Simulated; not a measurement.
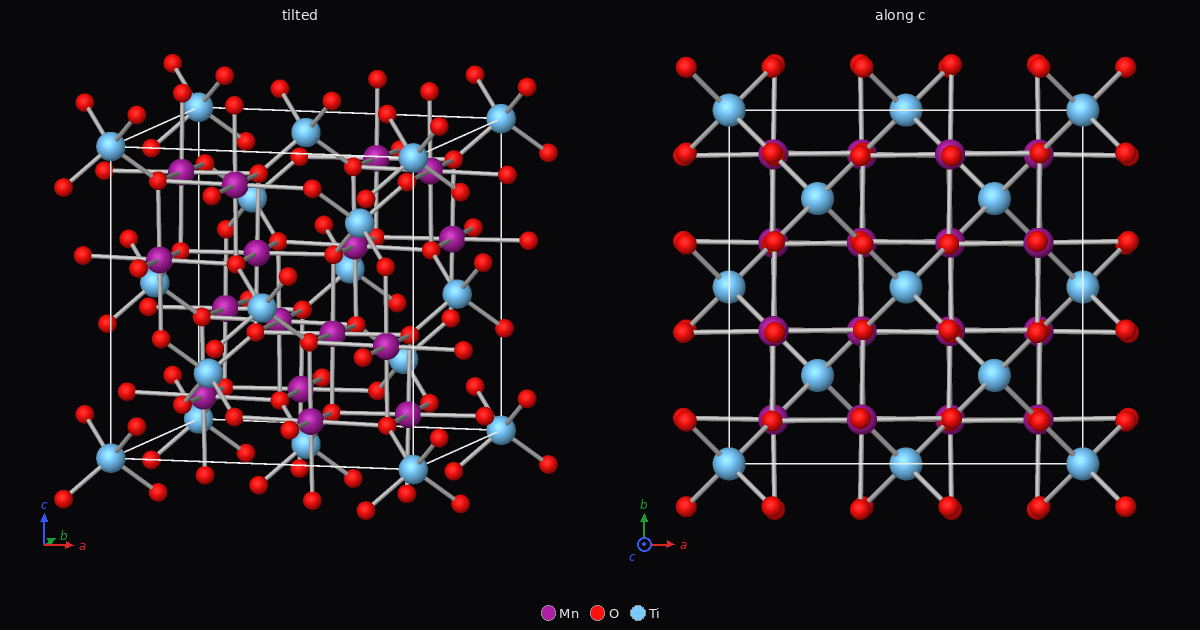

Structure drawing (ball-and-stick), viewed slightly off an axis and along the c axis. Thin lines show the drawn cell (a repeat of the simulation cell), with boundary atoms drawn in all their periodic places. Some neighbours outside the box are added. Cell: a = 8.90 Å, b = 8.90 Å, c = 8.88 Å, α = 90.00°, β = 90.00°, γ = 90.00°.

The structure comes from a generated cell, made by putting these elements into a known structure type (the compound may or may not exist in this form). This is the structure after a relaxation with DFT, PAW plane waves, PBE+U.

> Notes on the structure:

The formula is TiMn2O4. Strictly the space group is I4_1/amd (No. 141, within 0.01 Å). It is a distorted form of a face-centred cubic structure, space group Fd-3m (No. 227) within 0.25 Å: spinel. It has 56 atoms to the cell (8 Ti, 16 Mn, 32 O). The Mn atoms are each bonded to six O in an octahedral arrangement at about 2.3 Å. Each O has three Mn and one Ti (about 2.3 Å to Mn, 1.9 Å to Ti). The Ti atoms are each bonded to four O in a tetrahedral arrangement at about 1.9 Å. The bonds build a three-dimensional framework.

Setup: DFT, PAW plane waves, PBE+U; a kinetic-energy cutoff of 420 eV, k-points about 0.25 Å⁻¹ apart, cold smearing of 0.049 eV, U_eff = 6.85 eV on Mn d, U_eff = 2.42 eV on Ti d, collinear spins.

> Which atoms carry magnetic moments in this run, and how do they order?

The state reached is antiferromagnetic. Sizes: Mn 4.4 μB; net moment 0.0 μB in the run's cell of 14 atoms.

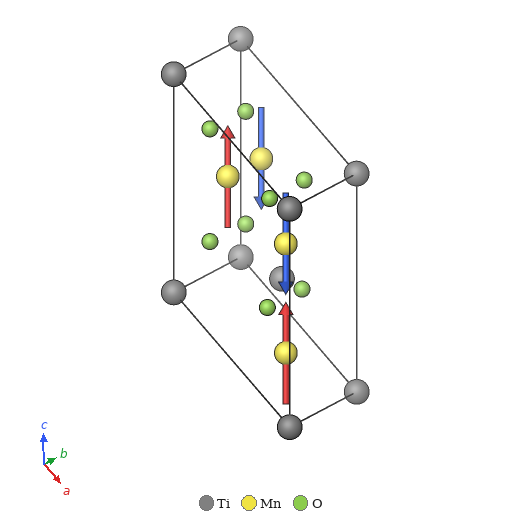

Site moments above 0.25 μB as arrows, small induced ones on non-metal atoms left out (red along the largest or up, blue against, purple across). The run's cell of 14 atoms is drawn in a reduced setting, so axes and origin can differ from the first picture.

> How large a gap does the method give, if there is one?

An insulator at this level, with a gap of 3.11 eV on the k-mesh.

> What net charge does each kind of atom have (Bader)?

Ti +2.19 e; Mn +1.54 e; O -1.32 e.

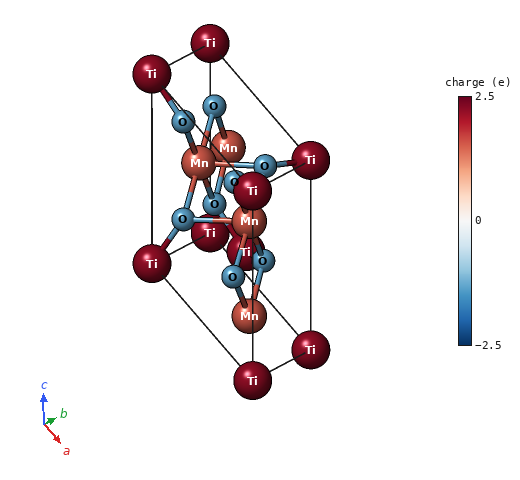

The atoms coloured by those charges. The run's cell of 14 atoms is drawn in a reduced setting, so axes and origin can differ from the first picture.

> Does the calculation find this structure at rest?

Yes. All forces vanish to within 0.01 eV/Å. The pressure is 0.0 GPa, close to zero.

The run behind this (14 atoms in its input) took 7.5 min of wall time on 2 threads of Arm Neoverse V2, with a peak memory of 1.1 GiB. The command was `dft run input.yaml --threads 2 --pin off --max-ram 4096MiB --backend cpu --events-out ev --progress --plain --runs-dir out`. The host was shared with other jobs. The program was a development build.
